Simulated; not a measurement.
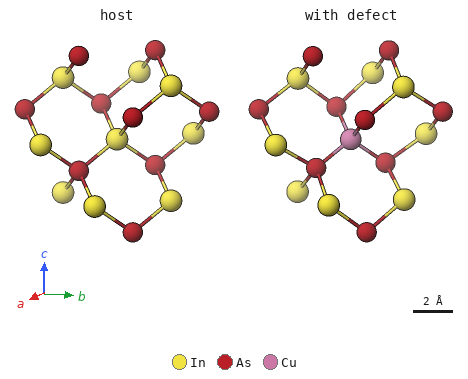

Left: perfect InAs. Right: the same region with one point defect, after relaxing the atoms in a supercell of 64 sites. A ball-and-stick model of the atoms within 6.0 Å of one point, in a slice 5.0 Å thick across the line of sight, seen slightly off an axis.

The calculation used DFT, PBEsol, PAW, plane waves. Set-up: plane-wave cutoff 420 eV; k-point mesh 1 × 1 × 1; mesh shifted by (0.25, 0.25, 0.25); collinear spin. Fermi-Dirac smearing of 0.01 eV. A uniform background neutralises the charged cell. The axes drawn are those of the host's conventional cell.

What kind of defect was made?

An indium atom is replaced by copper.

The charge state of the cell is +1.

What does the relaxation do around it?

In the host the In atom has 4 As at 2.64 Å; the Cu atom ends with 4 As at 2.36 to 2.39 Å. Of the host's atoms, an arsenic atom moves furthest from its site, by 0.31 Å. The cell's net moment is 0.93 μB.

Limits of the set-up: the cell is charged, on a uniform background, and energies carry no finite-size correction.

The PBEsol relaxation behind this (64 atoms in its input) needed 8.4 s (wall time) on one NVIDIA GB200 GPU, with 8 threads of Arm Neoverse V2. The machine was shared, so the time is rough. The program was a development build.
